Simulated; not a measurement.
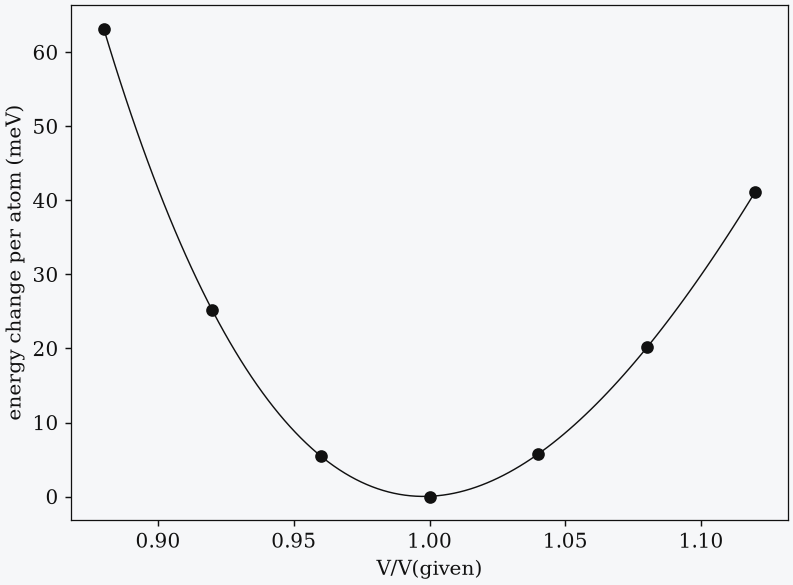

Plotted: energy change per atom against V/V(given).

How it was computed, with an electronic-structure code: plane-wave DFT, scalar-relativistic PAW made under PBE with cores redone for the functional, no dispersion; the given relaxed cell is scaled uniformly, energy at zero smearing counts from the unscaled cell, pressure at the given Fermi-Dirac smearing is positive in compression. Level: LDA, no spin polarisation.

For which of these solids was it computed?
A. Sb, P6/mmm (No. 191), 25.9 Å³/atom
B. Ga, Fd-3m (No. 227), 22.9 Å³/atom
C. Cr, Pm-3m (No. 221), 11.9 Å³/atom

Answer. B, Ga: energy change per atom from 0.00 meV to 63.18 meV, V0 22.83 Å³/atom, B0 49 GPa. The others give: Cr, energy change per atom from 0 meV to 148 meV, V0 11.89 Å³/atom, B0 221 GPa; Sb, energy change per atom from 0.00 meV to 98.32 meV, V0 25.75 Å³/atom, B0 71.6 GPa.

For Cr, limits of the calculation: held non-magnetic: a magnetic state may lie lower.

Time and hardware: 21 timed runs behind this took 0.69 to 4.2 s of wall time each (median 1.2 s), on 2 threads of various Arm Neoverse and Intel Xeon processors. The hosts were shared, and the program was a development build.
